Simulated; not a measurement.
Structure (in its standard cell), the geometry relaxed with DFT PBE, scalar-relativistic, plane waves, PAW; the starting structure was generated, so it need not be a known form of this composition:

Space group Pnma (No. 62). a = 5.551 Å, b = 2.787 Å, c = 4.820 Å, α = 90.00°, β = 90.00°, γ = 90.00°
| atom | site | symmetry | x | y | z |
| --- | --- | --- | --- | --- | --- |
| Ti | 4c | .m. | 0.8756 | 0.7500 | 0.2545 |
| H | 4c | .m. | 0.8739 | 0.7500 | 0.6694 |

> Predict the [011] zone-axis pattern (300 kV, kinematic, B = 0.5 Å²).

The spots form a rectangular net whose two shortest vectors correspond to d = 5.55 Å and 2.41 Å, 90.0° apart. They are 1 0 0 (itself extinct) and 0 1 -1. The pattern has symmetry 2mm. A screw axis and a glide plane both extinguish reflections such as 1 0 0, 3 0 0, 5 0 0; reflections such as 2 0 0, 2 -1 1, 2 1 -1 are allowed by the space group alone, but for these atoms absent or too weak to see.

Strongest reflections with d > 0.80 Å, one of each family (|F|² from tabulated Gaussian fits of the electron scattering factors, times a small damping for the curvature of the Ewald sphere):

```json
{"hkl": "0 1 -1", "d (Å)": "2.413", "I (strongest = 100)": "100"}
{"hkl": "4 0 0", "d (Å)": "1.388", "I (strongest = 100)": "38"}
{"hkl": "0 2 -2", "d (Å)": "1.206", "I (strongest = 100)": "24"}
{"hkl": "4 1 -1", "d (Å)": "1.203", "I (strongest = 100)": "19"}
{"hkl": "4 2 -2", "d (Å)": "0.910", "I (strongest = 100)": "9"}
{"hkl": "0 3 -3", "d (Å)": "0.804", "I (strongest = 100)": "5"}
```

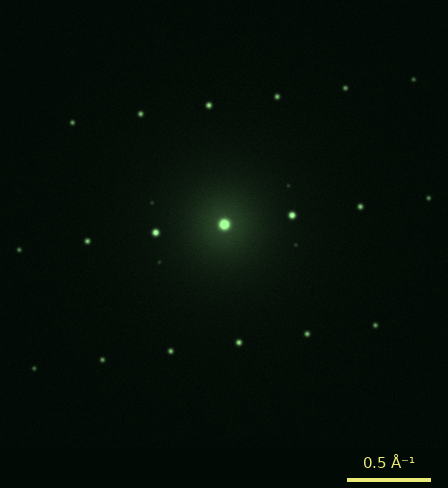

Calculated pattern, seen from the source side with [011] pointing towards the source.

Timing: the PBE cell relaxation behind this (8 atoms in its input) took 5.6 min of wall time on one thread of Intel Xeon at 2.5 GHz (Skylake/Cascade Lake), with a peak memory of 0.66 GiB. Launch command: `dft run input.yaml --threads 1 --pin off --max-ram 2560MiB --backend cpu --events-out ev --progress --plain --runs-dir out`. The host was shared with other jobs. The program was a development build.
